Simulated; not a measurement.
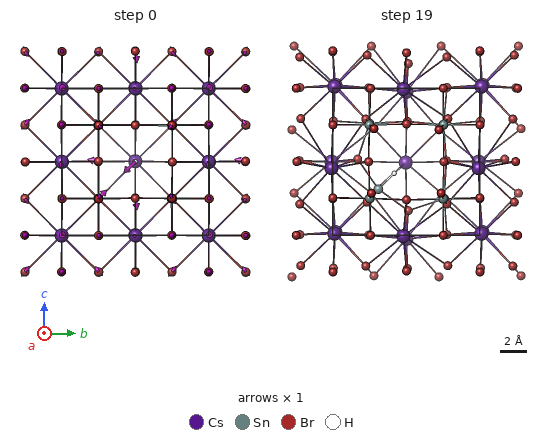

The structure of a defect cell of composition Cs7Sn8Br24H (cell charge −2) before (left) and after (right) a relaxation, at one scale. The purple arrows give the displacements, at their true length.

Style: ball-and-stick. Shown: the cell of the calculation (origin shifted), along the a axis.

These are results of DFT, PBEsol, PAW, plane waves, not measurements.

The input:
```yaml
crystal:
  lattice:
    - [11.500000, 0.000000, 0.000000]
    - [0.000000, 11.500000, 0.000000]
    - [0.000000, 0.000000, 11.500000]
  atoms:
    - { symbol: Cs, position: [0.999074, 0.999401, 0.998013] }
    - { symbol: Cs, position: [0.000124, 0.001575, 0.498985] }
    - { symbol: Cs, position: [0.001072, 0.499707, 0.000995] }
    - { symbol: Cs, position: [0.999286, 0.500484, 0.503446] }
    - { symbol: Cs, position: [0.497759, 0.999701, 0.999277] }
    - { symbol: Cs, position: [0.499432, 0.999486, 0.500439] }
    - { symbol: Cs, position: [0.498847, 0.502885, 0.998208] }
    - { symbol: Sn, position: [0.249824, 0.248243, 0.249824] }
    - { symbol: Sn, position: [0.251378, 0.247508, 0.747972] }
    - { symbol: Sn, position: [0.250128, 0.752724, 0.250063] }
    - { symbol: Sn, position: [0.247400, 0.751632, 0.750371] }
    - { symbol: Sn, position: [0.751263, 0.249815, 0.249724] }
    - { symbol: Sn, position: [0.746885, 0.249899, 0.750946] }
    - { symbol: Sn, position: [0.749305, 0.746649, 0.250776] }
    - { symbol: Sn, position: [0.751738, 0.750011, 0.746673] }
    - { symbol: Br, position: [0.248581, 0.252511, 0.997414] }
    - { symbol: Br, position: [0.253118, 0.248246, 0.500243] }
    - { symbol: Br, position: [0.249885, 0.749292, 0.000737] }
    - { symbol: Br, position: [0.249473, 0.751079, 0.498087] }
    - { symbol: Br, position: [0.752746, 0.249674, 0.998438] }
    - { symbol: Br, position: [0.747793, 0.250055, 0.504249] }
    - { symbol: Br, position: [0.751670, 0.747963, 0.000210] }
    - { symbol: Br, position: [0.751475, 0.753029, 0.499438] }
    - { symbol: Br, position: [0.002046, 0.250844, 0.246816] }
    - { symbol: Br, position: [0.996865, 0.250414, 0.747707] }
    - { symbol: Br, position: [0.002313, 0.749687, 0.250986] }
    - { symbol: Br, position: [0.002785, 0.749840, 0.749033] }
    - { symbol: Br, position: [0.499792, 0.251502, 0.249166] }
    - { symbol: Br, position: [0.496600, 0.252808, 0.750967] }
    - { symbol: Br, position: [0.503003, 0.748912, 0.250520] }
    - { symbol: Br, position: [0.500885, 0.750251, 0.751322] }
    - { symbol: Br, position: [0.249633, 0.000353, 0.250084] }
    - { symbol: Br, position: [0.251391, 0.998548, 0.750121] }
    - { symbol: Br, position: [0.248368, 0.499939, 0.253991] }
    - { symbol: Br, position: [0.251266, 0.501627, 0.751914] }
    - { symbol: Br, position: [0.750304, 0.003599, 0.248733] }
    - { symbol: Br, position: [0.748712, 0.000080, 0.752363] }
    - { symbol: Br, position: [0.749292, 0.500450, 0.251754] }
    - { symbol: Br, position: [0.752916, 0.499693, 0.748416] }
    - { symbol: H, position: [0.248366, 0.500896, 0.499418] }
  symmetry: { detect: false }
kpoints:
  mp_grid: { grid: [1, 1, 1], shift: [0.25, 0.25, 0.25] }
hamiltonian:
  xc: pbesol
total_charge: -2
scf:
  occupations: { method: fermi_dirac, width: 0.01 }
relax:
  f_tol: 0.03
  max_steps: 80
  escape_saddle: false
  adjacent_minimum: "off"
output:
  forces: true
  eigenvalues: true
  populations: true
  charged_corrections: { epsilon: 30 }
```

Command:
```bash
dft run in.yaml --threads 7 --pin off --max-ram 13300MiB --runs-dir r --events-out ev --progress --plain
```

### Summarise the run.

Over 19 geometry steps the energy falls by 3.124 eV per cell of the calculation. Largest force component: 0.57 eV/Å at the start, 0.018 eV/Å at the end. The atom that moves furthest is H40 (1.44 Å along [−1 −2 −2]). Largest moves by element: H 1.44 Å, Sn 1.03 Å, Br 1.02 Å, Cs 0.75 Å. The lattice vectors keep their values. Some distances before and after: Sn8–H40 4.084 → 1.828 Å, Cs4–Br17 4.115 → 5.314 Å, Cs4–Br34 4.054 → 5.190 Å, Cs5–Br37 4.049 → 5.091 Å. New near contacts form: Sn8–H40 (4.08 → 1.83 Å). Among the angles between lasting bonds that change: Br17–Sn8–Br34 89.1° → 156.6°, Sn8–Br17–Sn9 178.8° → 125.7°, Sn8–Br34–Sn10 178.0° → 125.5°. Cost: 3 min on 7 threads of Arm Neoverse-V2, peak memory 2.3 GiB.

Limits of the set-up: the cell is charged, on a uniform background, and energies carry no finite-size correction.
